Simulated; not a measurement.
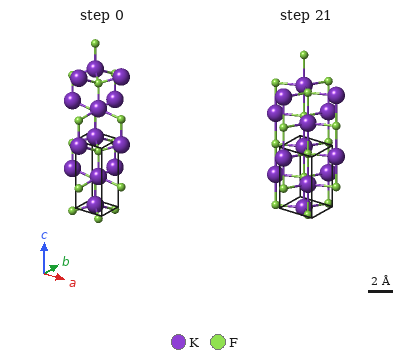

The structure of solid KF (a generated structure, set up in P6_3mc) before (left) and after (right) a relaxation, at one scale.

The picture is a ball-and-stick view of the cell of the calculation, repeated 1 × 1 × 2 with one cell outlined, seen slightly off an axis.

Case: cell and atoms relaxed from a first guess.

All numbers below come from DFT, PBE, PAW with the program's default frozen-core files, scalar-relativistic.

Input
```yaml
crystal:
  lattice:
    - [3.6645736486, 0.0, 0.0]
    - [-1.8322868243, 3.1736138737, 0.0]
    - [0.0, 0.0, 5.9732550472]
  atoms:
    - { symbol: K, position: [0.3333333333, 0.6666666667, 0.0] }
    - { symbol: K, position: [0.6666666667, 0.3333333333, 0.5] }
    - { symbol: F, position: [0.3333333333, 0.6666666667, 0.376] }
    - { symbol: F, position: [0.6666666667, 0.3333333333, 0.876] }
kpoints:
  mp_grid: { grid: [11, 11, 6] }
scf:
  occupations: { method: fermi_dirac, width: 0.03 }
hamiltonian:
  xc: pbe
  pseudopotentials: { kind: paw }
output:
  forces: true
  stress: true
relax:
  f_tol: 0.005
  max_steps: 80
  cell: {}
```

Run as
```bash
dft run input.yaml --threads 1 --pin off --max-ram 3072MiB --backend cpu --events-out ev --progress --plain --runs-dir out
```

### Describe what moved and what it gained.

Over 16 accepted moves (21 points after the start) the energy falls by 1.856 eV per cell of the calculation. Largest force component: 0.018 eV/Å at the start, under 0.0001 eV/Å at the end. Pressure: 22.31 GPa at the start and 0.01 GPa at the end. The line search rejected the trial step at point 13 of the run, counted from 0. At 4 points the geometry stayed and the basis and grid were re-selected for the new cell (energy shift of 0.249 eV per cell of the calculation at most each time). The largest moves relative to the cell, 0.33 Å, are those of K1, K2, F3 and F4. F3 goes along +c. By element the largest moves are F 0.33 Å, K 0.33 Å. The drawn cell changes as follows: a = b 3.665 → 4.547 Å (+24.1 %), c 5.973 → 5.375 Å (−10.0 %); the volume changes by +38.6 %. Some distances before and after: K1–F3 3.727 → 2.688 Å, K1–F3 (another image) 2.246 → 2.688 Å, K1–F4 2.242 → 2.625 Å. New near contacts form: K1–F3 (3.73 → 2.69 Å), K2–F4 (3.73 → 2.69 Å). Among the angles between lasting bonds that change: K1–F3–K2 109.3° → 90.0°, F3–K1–F4 109.3° → 90.0°, F4–K1–F4 109.6° → 120.0°. The space group (tolerance 0.01 Å) goes from P6_3mc (No. 186) to P6_3/mmc (No. 194).

Cost: the run behind this (4 atoms in its input) needed 2 min of wall time on one thread of Intel Xeon Platinum 8559C (Emerald Rapids), with a peak memory of 0.47 GiB. The host was shared with other jobs. The program was a development build.
